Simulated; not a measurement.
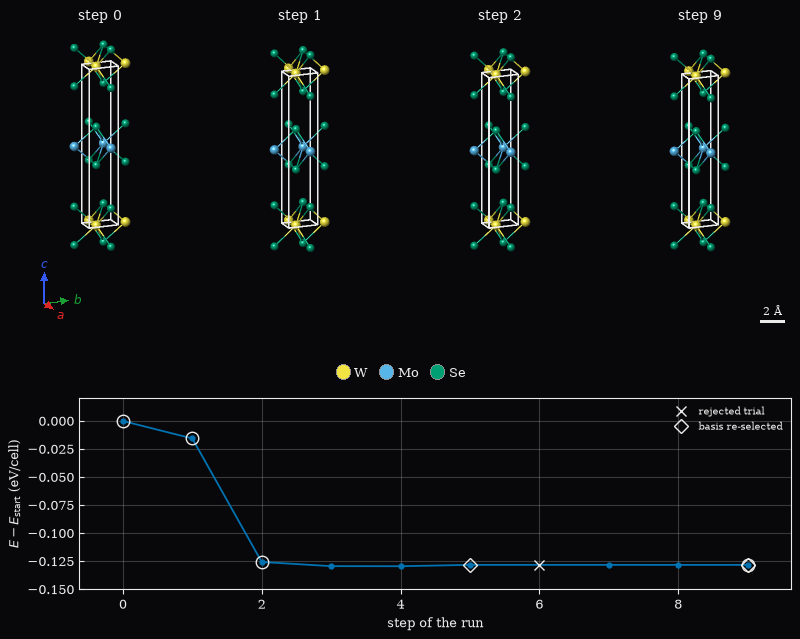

Frames of a relaxation of a crystal of MoWSe4 (built on the 2H bulk host type), marked on the history of the run. Style: ball-and-stick. Shown: the cell of the calculation, slightly off an axis.

Computed with DFT, PBE-D3(BJ), plane waves, PAW.

Input file:
```yaml
crystal:
  lattice:
    - [3.28371547, 0.0, 0.0]
    - [-1.64185774, 2.84378102, 0.0]
    - [0.0, 0.0, 13.58732707]
  atoms:
    - { symbol: W, position: [0.66666667, 0.33333333, 0.0] }
    - { symbol: Mo, position: [0.33333333, 0.66666667, 0.5] }
    - { symbol: Se, position: [0.33333333, 0.66666667, 0.12100079] }
    - { symbol: Se, position: [0.66666667, 0.33333333, 0.62100079] }
    - { symbol: Se, position: [0.33333333, 0.66666667, 0.87899921] }
    - { symbol: Se, position: [0.66666667, 0.33333333, 0.37899921] }
kpoints:
  mp_grid: { grid: [12, 12, 2] }
hamiltonian:
  xc: pbe
  dispersion: d3bj
scf:
  occupations: { method: fermi_dirac, width: 0.02 }
relax:
  f_tol: 0.005
  cell: {}
```

Launched with:
```bash
dft run input.yaml --threads 4 --pin off --max-ram 6451MiB --backend cpu --events-out ev --progress --plain --runs-dir out
```

**Describe the path.**

The largest moves relative to the cell, 0.14 Å, are those of Se3 and Se5. Se3 goes along +c. Mo and W stay in place. The drawn cell changes as follows: a = b 3.284 → 3.278 Å (−0.2 %), c 13.587 → 12.761 Å (−6.1 %); the volume changes by −6.4 %. Some distances before and after: W1–Se3 2.509 → 2.534 Å, Mo2–Se4 2.509 → 2.526 Å. The space group stays P-6m2 (No. 187). After 6 accepted moves (9 points after the start) the energy has fallen by 0.128 eV per cell of the calculation. Largest force component: 0.83 eV/Å at the start, under 0.0001 eV/Å at the end. The pressure goes from 2.10 to 0.00 GPa. The line search rejected the trial step at point 6 of the run, counted from 0. At 2 points the geometry stayed and the basis and grid were re-selected for the new cell (energy shift of 1.2 meV per cell of the calculation at most each time). From step 0 to 1: Se atoms move most (0.18 Å), volume −7.7 %, energy −15.6 meV per cell of the calculation. From step 1 to 2: Se atoms move most (0.05 Å), volume +2.3 %, energy −0.110 eV per cell of the calculation. From step 2 to 9: volume −0.8 %, energy −2.6 meV per cell of the calculation.

| step | E − E(0), meV/atom | largest force component, eV/Å | pressure, GPa | volume, Å³/atom | note |
| --- | --- | --- | --- | --- | --- |
| 0 | 0.00 | 0.8334 | 2.10 | 21.147 |  |
| 1 | -2.60 | 0.8479 | -1.38 | 19.512 |  |
| 2 | -20.94 | 0.1463 | -0.81 | 19.958 |  |
| 3 | -21.55 | 0.0078 | 0.06 | 19.749 |  |
| 4 | -21.57 | 0.0050 | 0.01 | 19.801 |  |
| 5 | -21.37 | 0.0051 | 0.01 | 19.801 | same geometry, new basis |
| 6 | -21.36 | 0.0132 | -0.07 | 19.801 | rejected |
| 7 | -21.37 | 0.0031 | -0.03 | 19.801 |  |
| 8 | -21.37 | 0.0001 | 0.00 | 19.793 |  |
| 9 | -21.37 | 0.0001 | 0.00 | 19.793 | same geometry, new basis |

Time and hardware: a run of the PBE-D3(BJ) relaxation behind this (6 atoms in its input) took 60 s on 4 threads of Arm Neoverse V2, with a peak memory of 0.59 GiB. The machine was shared with other jobs. The program was a development build.
